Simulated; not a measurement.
# Ni3Ge: a changed input and its effect

System: Ni3Ge (4 atoms in the cell).
Method of run 1: DFT, PBE, dispersion d3bj, plane waves, PAW, no spin polarisation.

The structure was made by swapping elements on the sites of another compound; it need not be a known phase. Text and figures count atoms from 1; the logs count them from 0 in places.

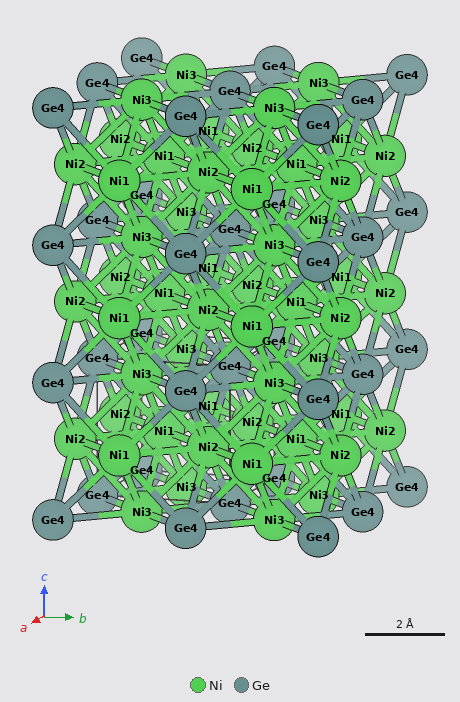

**Figure 1.** The input geometry (ball-and-stick view of the cell of the calculation, repeated 2 × 2 × 3, seen slightly off an axis; atoms are numbered from 1 in the order of the input).

The input, run 1:
```yaml
crystal:
  lattice:
    - [3.5776825496, 0.0, 0.0]
    - [0.0, 3.5776825496, 0.0]
    - [0.0, 0.0, 3.5776825496]
  atoms:
    - { symbol: Ni, position: [0.0, 0.5, 0.5] }
    - { symbol: Ni, position: [0.5, 0.0, 0.5] }
    - { symbol: Ni, position: [0.5, 0.5, 0.0] }
    - { symbol: Ge, position: [0.0, 0.0, 0.0] }
basis:
  ecutwfc: 420
kpoints:
  mp_grid: { grid: [14, 14, 14] }
hamiltonian:
  xc: pbe
  dispersion: d3bj
scf:
  occupations: { method: gaussian, width: 0.1 }
  convergence: { dr2_threshold: 1.0e-11 }
  initial_density: { chi_scale: 0.1 }
output:
  forces: true
  eigenvalues: true
  stress: true
relax:
  adjacent_minimum: "off"
  f_tol: 0.01
  max_steps: 80
  cell: { stress_tol: 0.05 }
```

Command:
```bash
dft run input.yaml --threads 1 --pin off --max-ram 2560MiB --backend cpu --events-out ev --progress --plain --runs-dir out
```

Hardware: 1 thread of an x86-64 CPU, shared host.

Output, shortened to warnings, some set-up lines, iterations and results (run 1):
```
Basis set: ecut = 420 eV, 895 PW (Γ), exchange–correlation on 48×48×48 points (8 copies of the dense FFT grid, shifted against one another)
Symmetry: 48 space group operations
k-points: 120 of 2744
Initial density: superposition of atomic densities (chi_scale 0.1, normalization cell, long waves kept (reshape's long-wave potential 0.00 eV rms))
[...]
SCF iter   1: F=—  HF=-21818.572781 eV  |F-HF|=—  |Δ(HF+E_count)|=         —  Δρ=1.40e-1  dr2=8.11e0  ethr=3.10e-3  ⟨swp⟩=5.3  Hψ=15492  notcnv=0  defer=39
SCF iter   2: F=—  HF=-21817.703834 eV  |F-HF|=—  |Δ(HF+E_count)|=   8.69e-1  Δρ=5.55e-2  dr2=1.99e0  ethr=3.10e-3  ⟨swp⟩=2.8  Hψ=8590  notcnv=0  defer=226
SCF iter   3: F=—  HF=-21817.288589 eV  |F-HF|=—  |Δ(HF+E_count)|=   4.15e-1  Δρ=2.59e-2  dr2=4.84e-1  ethr=2.92e-3  ⟨swp⟩=2.0  Hψ=6090  notcnv=0  defer=227
SCF iter   4: F=—  HF=-21817.189802 eV  |F-HF|=—  |Δ(HF+E_count)|=   9.88e-2  Δρ=5.36e-3  dr2=1.92e-2  ethr=7.11e-4  ⟨swp⟩=2.1  Hψ=6945  notcnv=0  defer=222
SCF iter   5: F=—  HF=-21817.187131 eV  |F-HF|=—  |Δ(HF+E_count)|=   2.67e-3  Δρ=3.21e-3  dr2=4.47e-3  ethr=2.82e-5  ⟨swp⟩=2.0  Hψ=6486  notcnv=0  defer=217
[... 49 lines ...]
SCF iter   6: F=—  HF=-21817.218376 eV  |F-HF|=—  |Δ(HF+E_count)|=  6.44e-10  Δρ=6.49e-7  dr2=1.82e-10  ethr=1.00e-12  ⟨swp⟩=2.1  Hψ=7563  notcnv=0
SCF iter   7: F=—  HF=-21817.218376 eV  |F-HF|=—  |Δ(HF+E_count)|=  3.64e-11  Δρ=1.51e-7  dr2=1.50e-11  ethr=1.00e-12  ⟨swp⟩=1.0  Hψ=4920  notcnv=0
SCF iter   8: F=-21817.218376 eV  HF=-21817.218376 eV  |F-HF|=3.64e-12  |Δ(HF+E_count)|=  3.64e-12  Δρ=2.66e-8  dr2=3.34e-13  ethr=1.00e-12  ⟨swp⟩=4.9  Hψ=19534  notcnv=0
SCF 5 converged in 8 iterations: F = -21817.218376 eV  dr2 = 3.34e-13
relax step   5: F+E_penalty+E_count = -21817.21837570 eV  Δ(F+E_penalty+E_count) = +7.403e-4 eV  max|allowed force component| = 1.805e-29 eV/Å  Δτ_max = 0.0000 Å  P = +0.018 …
basis re-selected at this cell: Δ(F+E_penalty+E_count) = +7.403e-4 eV, ΔP = +0.025 GPa vs the last step (what re-selecting the basis moved, of the pressure what is left beyond the Pulay correction that the steps carried, after the strain that the cell walked since its last selection, with what the …
SCF converged after 8 iterations
Free energy (F): -21817.218376 eV
Harris-Foulkes:  -21817.218376 eV  (|F-HF|=3.64e-12)
Internal energy: -21817.208142 eV  (E = F + TS)
E sigma→0 (E₀):  -21817.213259 eV
Entropy (-TS):   -0.010234 eV (-2.559 meV/atom)
Fermi energy:    18.632249 eV
--- Per-component energies (eV) ---
  E_band       = -838.414595
  E_kinetic    = 967.905360
  E_local      = -12198.665949  (includes V_loc(G=0)·N_el)
  E_nonlocal   = 2333.084479
  E_hartree    = 5179.651183
  E_xc         = -332.914904
  E_vxc        = -396.831999  (∫ρ·V_xc dr)
  E_paw        = -6917.090397  (= ΣΔE_a)
  E_vpaw       = -1903.210485  (= ΣTr[D̂ρ^β])
  E_aug_tail   = 0.001663  (compensation charges beyond the density's cutoff)
  E_ewald      = -10847.214544
  E_disp       = -1.965033  (pairwise vdW)
  E_smearing   = -0.010234  (= −TS)
  E_closure    = 0.000000  (closes the sum)
  Σ components = -21817.218376   (vs F -21817.218376, Δ=0.00e0)
--- Forces (eV/Å), atoms counted from 1 ---
  atom   1  Ni     0.00000000    -0.00000000    -0.00000000
  atom   2  Ni    -0.00000000    -0.00000000    -0.00000000
  atom   3  Ni    -0.00000000     0.00000000    -0.00000000
  atom   4  Ge    -0.00000000     0.00000000     0.00000000
  max |Σ_I F_I| component: 3.08e-29 eV/Å
--- Stress (GPa, compression-positive) ---
        0.018116      -0.000000      -0.000000
       -0.000000       0.018116       0.000000
       -0.000000       0.000000       0.018116
  P = ⅓ Tr σ = 0.0181 GPa (0.181 kbar)
--- Relaxed structure (4 steps of the walk, 4 accepted, 1 SCFs on fresh bases) ---
  F+E_penalty+E_count = -21817.21837570 eV   max|allowed force component| = 1.805e-29 eV/Å   (the final SCF, on the basis selected at the relaxed cell)
  cell:  # Å, volume = 44.2076 Å³
    - [3.535893219843473, -3.851859888774472e-34, -3.2098832406453934e-35]
    - [-6.098778157226246e-34, 3.535893219843473, -3.209883240645393e-35]
    - [-2.8888949165808534e-34, -3.209883240645393e-35, 3.535893219843473]
  atoms:
[...]
```

The input of run 2 differs as follows (lines with − go, lines with + come):
```diff
-  dispersion: d3bj
-  convergence: { dr2_threshold: 1.0e-11 }
-  initial_density: { chi_scale: 0.1 }
+  write_density: true
+  write_potential: true
+  elf: true
+  volumetric_format: npy
```

How does run 2 compare with run 1?

The total energies belong to different models, so their difference says nothing on which is more stable or more accurate. The volume per atom goes from 11.05 to 11.45 Å³. The SCF takes 13 iterations over all geometry steps against 49. The two runs start from different initial densities, which also moves the count.

Output, shortened to warnings, some set-up lines, iterations and results (run 2):
```
Basis set: ecut = 420 eV, 895 PW (Γ), exchange–correlation on 48×48×48 points (8 copies of the dense FFT grid, shifted against one another)
Symmetry: 48 space group operations
k-points: 120 of 2744
Initial density: superposition of atomic densities (neutral atoms: chi_scale 0, normalization atom), corrected by the library's trained network
[...]
SCF iter   1: F=—  HF=-21815.290286 eV  |F-HF|=—  |Δ(HF+E_count)|=         —  Δρ=4.48e-3  dr2=8.82e-3  ethr=1.77e-3  ⟨swp⟩=5.5  Hψ=15778  notcnv=0  defer=40
SCF iter   2: F=—  HF=-21815.289537 eV  |F-HF|=—  |Δ(HF+E_count)|=   7.49e-4  Δρ=2.12e-3  dr2=3.05e-3  ethr=1.30e-5  ⟨swp⟩=2.3  Hψ=9384  notcnv=0  defer=40
SCF iter   3: F=—  HF=-21815.288974 eV  |F-HF|=—  |Δ(HF+E_count)|=   5.63e-4  Δρ=1.10e-3  dr2=7.86e-4  ethr=4.49e-6  ⟨swp⟩=2.0  Hψ=5130  notcnv=0  defer=40
SCF iter   4: F=—  HF=-21815.288800 eV  |F-HF|=—  |Δ(HF+E_count)|=   1.73e-4  Δρ=2.35e-4  dr2=3.30e-5  ethr=1.16e-6  ⟨swp⟩=2.1  Hψ=6249  notcnv=0  defer=40
SCF iter   5: F=—  HF=-21815.288691 eV  |F-HF|=—  |Δ(HF+E_count)|=   1.09e-4  Δρ=8.60e-5  dr2=2.40e-6  ethr=4.86e-8  ⟨swp⟩=2.0  Hψ=7033  notcnv=0  defer=40
[... 7 lines ...]
SCF iter   4: F=—  HF=-21815.288691 eV  |F-HF|=—  |Δ(HF+E_count)|=   3.46e-9  Δρ=1.32e-6  dr2=6.76e-10  ethr=1.22e-11  ⟨swp⟩=2.0  Hψ=6472  notcnv=0
SCF iter   5: F=—  HF=-21815.288691 eV  |F-HF|=—  |Δ(HF+E_count)|=  1.02e-10  Δρ=3.06e-7  dr2=5.77e-11  ethr=1.00e-12  ⟨swp⟩=2.6  Hψ=7075  notcnv=0
SCF iter   6: F=-21815.288691 eV  HF=-21815.288691 eV  |F-HF|=0.00e0  |Δ(HF+E_count)|=  2.18e-11  Δρ=7.93e-8  dr2=3.05e-12  ethr=1.00e-12  ⟨swp⟩=5.2  Hψ=22095  notcnv=0
SCF 2 converged in 6 iterations: F = -21815.288691 eV  dr2 = 3.05e-12
relax step   2: F+E_penalty+E_count = -21815.28869059 eV  Δ(F+E_penalty+E_count) = -1.673e-8 eV  max|allowed force component| = 4.286e-29 eV/Å  Δτ_max = 0.0000 Å  P = +0.036 …
basis re-selected at this cell: Δ(F+E_penalty+E_count) = -1.673e-8 eV, ΔP = -0.000 GPa vs the last step (what re-selecting the basis moved, of the pressure what is left beyond the Pulay correction that the steps carried, after the strain that the cell walked since its last selection, with what the …
SCF converged after 6 iterations
Free energy (F): -21815.288691 eV
Harris-Foulkes:  -21815.288691 eV  (|F-HF|=0.00e0)
Internal energy: -21815.278141 eV  (E = F + TS)
E sigma→0 (E₀):  -21815.283416 eV
Entropy (-TS):   -0.010550 eV (-2.637 meV/atom)
Fermi energy:    17.834464 eV
--- Per-component energies (eV) ---
  E_band       = -886.843420
  E_kinetic    = 964.956464
  E_local      = -12402.398898  (includes V_loc(G=0)·N_el)
  E_nonlocal   = 2333.800595
  E_hartree    = 5258.244850
  E_xc         = -331.447897
  E_vxc        = -394.840825  (∫ρ·V_xc dr)
  E_paw        = -6917.921917  (= ΣΔE_a)
  E_vpaw       = -1904.852053  (= ΣTr[D̂ρ^β])
  E_aug_tail   = 0.001683  (compensation charges beyond the density's cutoff)
  E_ewald      = -10720.513022
  E_smearing   = -0.010550  (= −TS)
  E_closure    = -0.000000  (closes the sum)
  Σ components = -21815.288691   (vs F -21815.288691, Δ=0.00e0)
--- Forces (eV/Å), atoms counted from 1 ---
  atom   1  Ni     0.00000000    -0.00000000     0.00000000
  atom   2  Ni     0.00000000    -0.00000000    -0.00000000
  atom   3  Ni     0.00000000    -0.00000000     0.00000000
  atom   4  Ge    -0.00000000     0.00000000    -0.00000000
  max |Σ_I F_I| component: 1.34e-28 eV/Å
--- Stress (GPa, compression-positive) ---
        0.036100      -0.000000      -0.000000
       -0.000000       0.036100       0.000000
        0.000000       0.000000       0.036100
  P = ⅓ Tr σ = 0.0361 GPa (0.361 kbar)
--- Relaxed structure (1 steps of the walk, 1 accepted, 1 SCFs on fresh bases) ---
  F+E_penalty+E_count = -21815.28869059 eV   max|allowed force component| = 4.286e-29 eV/Å   (the final SCF, on the basis selected at the relaxed cell)
  cell:  # Å, volume = 45.7937 Å³
    - [3.5776825496, 0.0, 0.0]
    - [0.0, 3.5776825496, 0.0]
    - [0.0, 0.0, 3.5776825496]
  atoms:
    - { symbol: Ni, position: [0.0, 0.5, 0.5] }
    - { symbol: Ni, position: [0.5, 0.0, 0.5] }
    - { symbol: Ni, position: [0.5, 0.5, 0.0] }
    - { symbol: Ge, position: [0.0, 0.0, 0.0] }
```

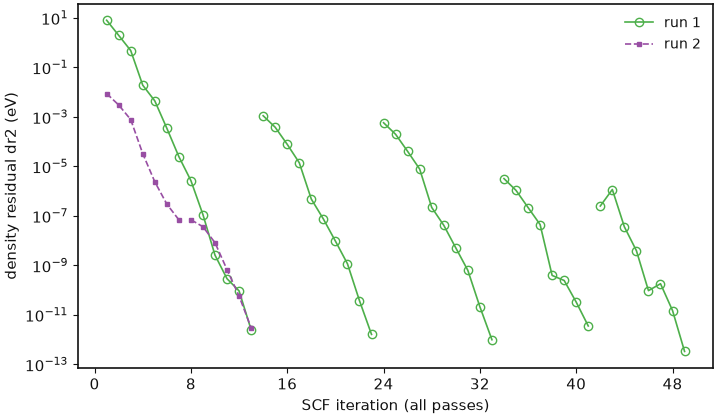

**Figure 2.** Convergence of the two runs: density residual dr2 against the SCF iteration. A break in a curve parts two SCF passes. Run 1 takes 49 iterations in all, and run 2 takes 13.

The two runs side by side:

| quantity | run 1 | run 2 |
| --- | --- | --- |
| outcome | converged | converged |
| free energy per atom (eV) | −5454.3046 | −5453.8222 |
| energy per atom, smearing taken to zero (eV) | −5454.3033 | −5453.8209 |
| gap on the mesh (eV) | 0.00 | 0.00 |
| pressure (GPa) | 0.02 | 0.04 |
| volume per atom (Å³) | 11.05 | 11.45 |
| largest force (eV/Å) | 0.000 | 0.000 |
| SCF iterations | 49 | 13 |
| irreducible k-points | 120 | 120 |
| wall time (shared host) | 3.1 min | 63 s |

For both runs: The run has no spin polarisation, so a magnetic state may lie lower.
